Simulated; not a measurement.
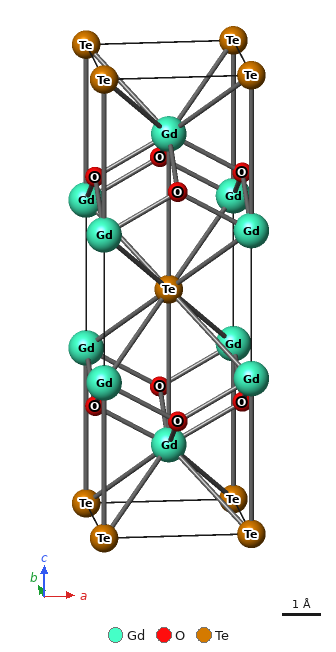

This is crystalline Gd2TeO2 (built on the La2O2Te type). A ball-and-stick model of the conventional cell (2 times the calculation's cell), seen from a free direction. Lengths and directions refer to the drawn axes.

The calculation used an electronic-structure code, DFT r2SCAN, scalar-relativistic, plane waves, PAW. (plane-wave cutoff 500 eV; k-point mesh 8 × 8 × 8; occupations gaussian; smearing width 0.05 eV; collinear spin)

Now this is done to it. The cell is strained by +0.5 % along [3 0 −1], −0.5 % along [3 0 1], none along the third axis (volume 0.0 %), the atoms keeping their fractional coordinates. No relaxation follows.

The input:
```yaml
crystal:
  lattice:
    - [-2.0134162888, 1.9818858368, 6.3159998359]
    - [1.9503553848, -1.9818858368, 6.2961809775]
    - [2.0134162888, 1.9818858368, -6.3159998359]
  atoms:
    - { symbol: Gd, position: [0.3387184162, 0.3387184162, 0.0], spin: 7.54 }
    - { symbol: Gd, position: [0.6612815842, 0.6612815842, 0.0], spin: -7.54 }
    - { symbol: O, position: [0.7499999999, 0.2499999999, 0.5] }
    - { symbol: O, position: [0.2499999999, 0.7499999999, 0.5] }
    - { symbol: Te, position: [-1.0e-10, -1.0e-10, 0.0] }
basis:
  ecutwfc: 500
  ecutrho_ratio: 4
kpoints:
  mp_grid: { grid: [8, 8, 8] }
hamiltonian:
  xc: r2scan
scf:
  occupations: { method: gaussian, width: 0.05 }
output:
  forces: true
  stress: true
  eigenvalues: true
  populations: true
magnetization:
  spin_polarized: true
```

Launched with:
```bash
dft run input.yaml --threads 4 --pin off --max-ram 8192MiB --backend cpu --events-out ev --progress --plain --runs-dir out
```

**Predict the response.**

Some distances before and after: Gd–Te 3.463 → 3.452 to 3.475 Å, Gd–O 2.276 → 2.266 to 2.286 Å. The space group (tolerance 0.01 Å) goes from I4/mmm (No. 139) to C2/m (No. 12). The energy changes by less than 1 meV per atom. Pressure: 0.0 GPa before, 0.0 GPa after. The principal stresses (compression positive) are 0.5 GPa along [3 0 1], −0.5 GPa along [3 0 −1], none along the third axis. The largest forces, 0.091 eV/Å, act on Gd1 and Gd2; on Gd2 it points along −a. The absolute magnetisation stays at 14.16 μB per cell.

Wall-clock times with 5 atoms in the input: r2SCAN fixed-volume relaxation, 2 min; r2SCAN single point, 2 min. They ran on 4 threads of Arm Neoverse V2. The times give a sense of scale, and aren't a controlled comparison. The hosts were shared, so the times are rough. The program was a development build.
